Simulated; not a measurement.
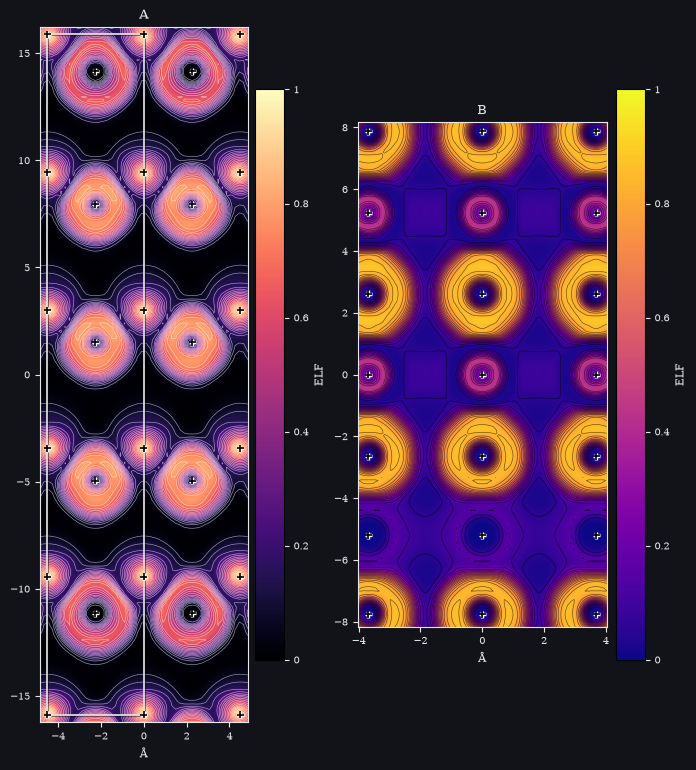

The ELF of 2 systems, each on a plane through atoms (crosses mark nuclei in the plane).

All numbers below come from an electronic-structure code, DFT r2SCAN, scalar-relativistic, plane waves, PAW.

System 1: Mg5ZnS6, the (010) plane of the conventional cell. Space group P4/mmm; a structure generated by program, which may or may not match a known phase.

```cif
data_structure
_symmetry_space_group_name_H-M 'P 1'
_symmetry_Int_Tables_number 1
_cell_length_a 3.6845
_cell_length_b 3.6845
_cell_length_c 15.6282
_cell_angle_alpha 90.000
_cell_angle_beta 90.000
_cell_angle_gamma 90.000
_cell_volume 212.16
loop_
_atom_site_label
_atom_site_type_symbol
_atom_site_fract_x
_atom_site_fract_y
_atom_site_fract_z
_atom_site_occupancy
Mg1 Mg 0.50000 0.50000 0.16435 1
Mg2 Mg 0.00000 0.00000 0.33237 1
Mg3 Mg 0.50000 0.50000 0.50000 1
Mg4 Mg 0.00000 0.00000 0.66763 1
Mg5 Mg 0.50000 0.50000 0.83565 1
Zn1 Zn 0.00000 0.00000 0.00000 1
S1 S 0.00000 0.00000 0.16375 1
S2 S 0.50000 0.50000 0.33232 1
S3 S 0.00000 0.00000 0.50000 1
S4 S 0.50000 0.50000 0.66768 1
S5 S 0.00000 0.00000 0.83625 1
S6 S 0.50000 0.50000 0.00000 1
```

System 2: Cd5Te2Se3, the (010) plane of the conventional cell. Space group I-4m2; a structure generated by program, which may or may not match a known phase.

```yaml
crystal:
  lattice:
    - [4.50614, 0.00000, 0.00000]
    - [0.00000, 4.50614, 0.00000]
    - [0.00000, 0.00000, 31.75772]
  atoms:
    - { symbol: Cd, position: [0.50000, 0.50000, 0.20264] }
    - { symbol: Cd, position: [0.00000, 0.00000, 0.70264] }
    - { symbol: Cd, position: [0.00000, 0.00000, 0.29736] }
    - { symbol: Cd, position: [0.50000, 0.50000, 0.79736] }
    - { symbol: Cd, position: [0.50000, 0.50000, 0.40585] }
    - { symbol: Cd, position: [0.00000, 0.00000, 0.90585] }
    - { symbol: Cd, position: [0.50000, 0.50000, 0.00000] }
    - { symbol: Cd, position: [0.00000, 0.00000, 0.50000] }
    - { symbol: Cd, position: [0.00000, 0.00000, 0.09415] }
    - { symbol: Cd, position: [0.50000, 0.50000, 0.59415] }
    - { symbol: Te, position: [0.00000, 0.50000, 0.35159] }
    - { symbol: Te, position: [0.50000, 0.00000, 0.85159] }
    - { symbol: Te, position: [0.00000, 0.50000, 0.14841] }
    - { symbol: Te, position: [0.50000, 0.00000, 0.64841] }
    - { symbol: Se, position: [0.50000, 0.00000, 0.25000] }
    - { symbol: Se, position: [0.00000, 0.50000, 0.75000] }
    - { symbol: Se, position: [0.50000, 0.00000, 0.45306] }
    - { symbol: Se, position: [0.00000, 0.50000, 0.95306] }
    - { symbol: Se, position: [0.50000, 0.00000, 0.04694] }
    - { symbol: Se, position: [0.00000, 0.50000, 0.54694] }
```

**Match each panel to its system.**

Panel A is system 2, Cd5Te2Se3: the plane holds Cd, Te and Se. Cd–Se (2.71 Å): the ELF is about 0.40 at the midpoint and 0.15 at its lowest between the atoms. Panel B is system 1, Mg5ZnS6: the plane holds Mg, Zn and S. Zn–S (2.56 Å): the ELF peaks at about 0.85 in the valence shell of S, 0.8 Å from its nucleus, and drops to about 0.15 between the two atoms.

Of two timed runs behind this (r2SCAN single point; inputs of 10 to 12 atoms), the shorter took 39 s of wall time and the longer 16 min, on 4 threads of Intel Xeon Platinum 8375C (Ice Lake) or Intel Xeon Platinum 8488C (Sapphire Rapids). Launch command: `dft run input.yaml --threads 4 --pin off --max-ram 8192MiB --backend cpu --events-out ev --progress --plain --runs-dir out`. The hosts were shared with other jobs. The program was a development build.
